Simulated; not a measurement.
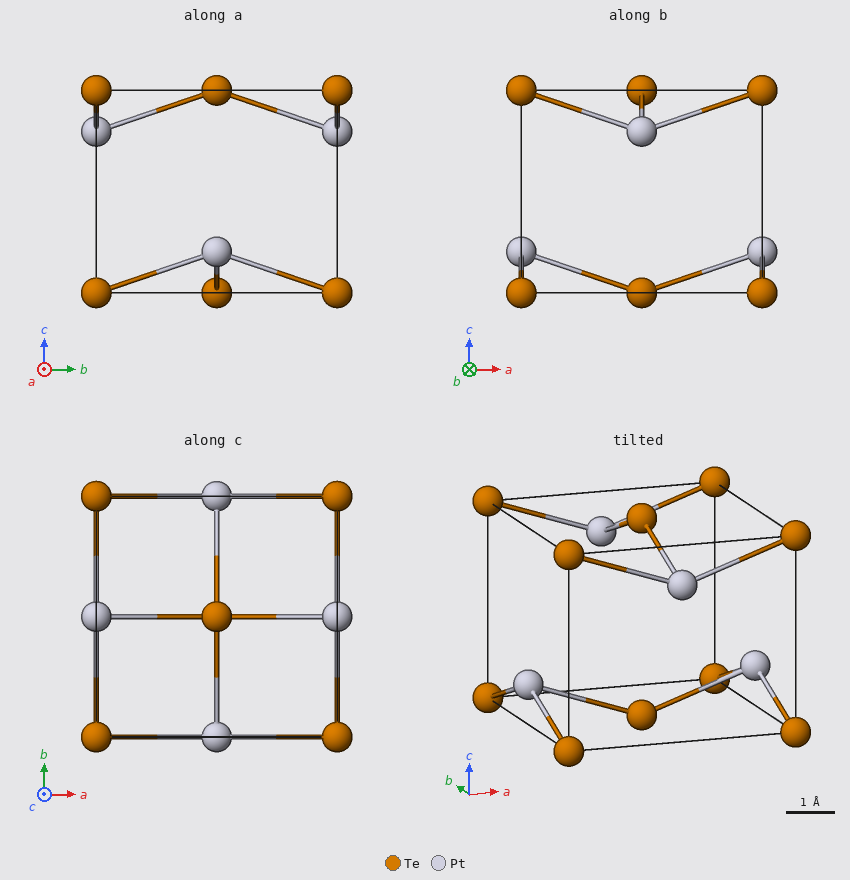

Crystal structure, ball-and-stick style, seen along the a axis, along the b axis, along the c axis and slightly off an axis. The conventional unit cell is outlined; an atom on or near a face, edge or corner is repeated at each equivalent position.

Lattice parameters: a = 5.041 Å, b = 5.041 Å, c = 4.237 Å, α = 90.00°, β = 90.00°, γ = 90.00°. Put a along x and b in the xy plane.

> Record the structure as a POSCAR file, with free fractional coordinates to two decimals.

```
Te Pt
1.0
     5.041    0.000    0.000
     0.000    5.041    0.000
     0.000    0.000    4.237
Te Pt
2 2
Direct
  0.00 0.00 0.00
  0.50 0.50 0.00
  0.00 0.50 0.20
  0.50 0.00 0.80
```

The cell started as a structure type filled with these elements by a generator (whether the compound takes this form wasn't checked). The picture shows the end point of a geometry optimisation with DFT PBE, scalar-relativistic, plane waves, PAW.

The PBE cell relaxation behind this (4 atoms in its input) took 3.7 min of wall time on one thread (processor not recorded). Launch command: `dft run input.yaml --threads 1 --pin off --max-ram 2560MiB --backend cpu --events-out ev --progress --plain --runs-dir out`. The program was a development build.
